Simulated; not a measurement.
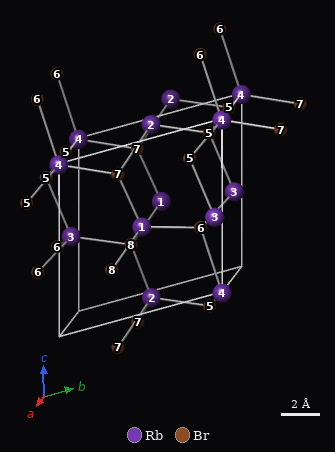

Solid RbBr (a generated structure, set up in P1) (coarse preliminary run), before the relaxation. A ball-and-stick model of the cell of the calculation, seen slightly off an axis.

All numbers below come from DFT PBE, scalar-relativistic, plane waves, PAW.

The input:
```yaml
crystal:
  lattice:
    - [2.786526422, -1.5846911373, -4.5658285649]
    - [-8.0224076245, -1.6147918158, -4.3498596489]
    - [-2.5918726483, 7.980176854, -4.4672061814]
  atoms:
    - { symbol: Rb, position: [-0.028424121, 0.5041440784, 0.4986299528] }
    - { symbol: Rb, position: [0.4482438617, 0.4999401736, 0.0140987073] }
    - { symbol: Rb, position: [0.5246585667, 0.0177597034, 0.502978279] }
    - { symbol: Rb, position: [0.0067500183, 0.0003109574, -0.0067367699] }
    - { symbol: Br, position: [0.5469681087, 0.8675473424, 0.8853929573] }
    - { symbol: Br, position: [-0.0135947652, 0.86708434, 0.4030968448] }
    - { symbol: Br, position: [0.0115119199, 0.3618324446, 0.8455357496] }
    - { symbol: Br, position: [0.513830411, 0.3838669601, 0.3594902792] }
basis:
  ecutwfc: 420
kpoints:
  mp_grid: { grid: [4, 2, 2] }
hamiltonian:
  xc: pbe
scf:
  occupations: { method: gaussian, width: 0.1 }
  lower_state_search: "off"
output:
  forces: true
  stress: true
  eigenvalues: true
relax:
  adjacent_minimum: "off"
  f_tol: 0.025
  max_steps: 60
  cell: { stress_tol: 0.25 }
```

Run as
```bash
dft run input.yaml --threads 1 --pin off --max-ram 3072MiB --backend cpu --events-out ev --progress --plain --runs-dir out
```

What does the optimiser find from here?

Over 5 accepted moves (6 points after the start) the energy falls by 0.303 eV per cell of the calculation. The largest force component goes from 0.38 to 0.0067 eV/Å. Pressure: 0.43 GPa at the start and −0.01 GPa at the end. At 1 point the geometry stayed and the basis and grid were re-selected for the new cell (energy shift of 0.1 meV per cell of the calculation at most each time). The atom that moves furthest relative to the cell is Br7 (0.34 Å along [−1 1 2]). Largest moves by element: Br 0.34 Å, Rb 0.33 Å. The volume changes by +1.3 %, with a 5.579 → 5.558 Å (−0.4 %), b 9.268 → 9.455 Å (+2.0 %), c 9.506 → 9.478 Å (−0.3 %), β 89.4° → 89.9°, γ 89.9° → 90.0°. Near-neighbour distances that change, for instance: Rb2–Br7 3.904 → 3.375 Å, Rb4–Br6 3.704 → 3.374 Å, Rb2–Br8 3.147 → 3.377 Å, Rb1–Br8 3.601 → 3.376 Å. Among the angles between lasting bonds that change: Br7–Rb2–Br8 121.8° → 109.2°, Br7–Rb2–Br7 99.5° → 111.0°, Rb2–Br7–Rb2 99.5° → 111.0°. The space group, which depends on the tolerance, stays P1 (No. 1).

Final geometry:

```
Rb Br
1.0
     2.78160   -1.59643   -4.53975
    -8.18914   -1.67570   -4.41845
    -2.63283    7.94958   -4.43835
Rb Br
4 4
Direct
  0.00222 0.50026 0.50040
  0.50153 0.49965 0.99990
  0.50033 0.00030 0.50093
  0.99988 0.00005 0.00074
  0.49978 0.87497 0.87562
  0.00109 0.87595 0.37521
  0.00251 0.37542 0.87496
  0.50260 0.37590 0.37472
```

After the run, drawn alike:

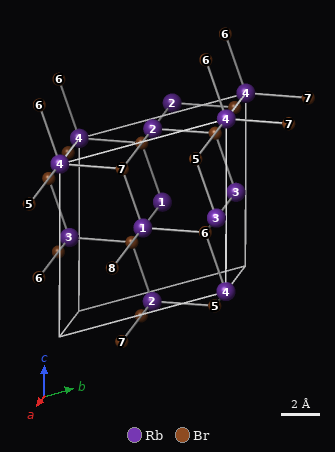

The PBE cell relaxation behind this (8 atoms in its input) took 2.1 min (wall time) on one thread of Arm Neoverse V1, with a peak memory of 0.56 GiB. The host was shared, and the program was a development build.
